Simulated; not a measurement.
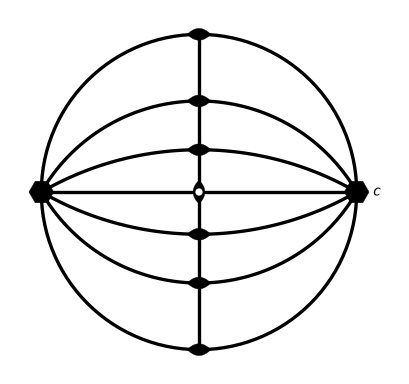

Stereographic projection: heavy lines are mirror planes (a heavy rim: a mirror in the plane of the page); lens, triangle, square and hexagon are 2-, 3-, 4- and 6-fold axes, a lens in an open square is −4, a triangle in an open hexagon −6; thin dashed diameters join the ends of axes that lie in the page; a small open circle marks inversion. The a axis points at the viewer. Computed from the symmetry operations of a computed or model structure of composition Cr, which need not be its known form.

Identify the point group and its elements.

6/mmm (D6h), order 24, hexagonal system: one sixfold axis, six twofold axes, seven mirror planes, an inversion centre.

Which physical properties does it allow?

It is centrosymmetric, so neither piezoelectric nor pyroelectric; it is not chiral.

Time and hardware: the calculation behind this (2 atoms in its input) took 5.3 s of wall time on 2 threads (processor not recorded). The program was a development build.
